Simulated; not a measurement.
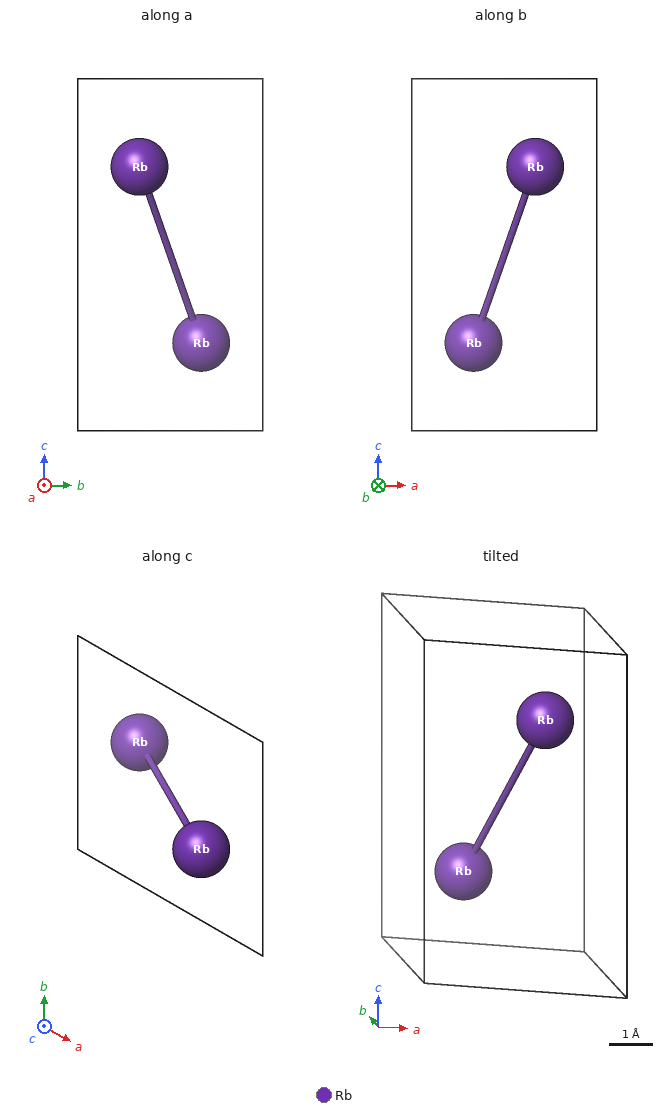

Shown here is a ball-and-stick view of the crystal, taken along the a axis, along the b axis, along the c axis and slightly off an axis. The conventional unit cell is outlined; an atom on or near a face, edge or corner is repeated at each equivalent position.

Lattice parameters: a = 4.9712 Å, b = 4.9712 Å, c = 8.1923 Å, α = 90.000°, β = 90.000°, γ = 120.000°.

Reconstruct the structure as a CIF in P1 with every atom of the cell.

Answer.
```cif
data_structure
_symmetry_space_group_name_H-M 'P 1'
_symmetry_Int_Tables_number 1
_cell_length_a 4.9712
_cell_length_b 4.9712
_cell_length_c 8.1923
_cell_angle_alpha 90.000
_cell_angle_beta 90.000
_cell_angle_gamma 120.000
_cell_volume 175.33
loop_
_atom_site_label
_atom_site_type_symbol
_atom_site_fract_x
_atom_site_fract_y
_atom_site_fract_z
_atom_site_occupancy
Rb1 Rb 0.3333 0.6667 0.2500 1
Rb2 Rb 0.6667 0.3333 0.7500 1
```

The model was built from a structure type filled with this element by a generator (whether the element takes this form wasn't checked). Earlier steps of the study may have refined or changed the cell and positions. It was the input of a calculation with the program.

Cost: the PBE equation of state behind this (2 atoms in its input) took 12 s of wall time on one thread (processor not recorded). The program was a development build.
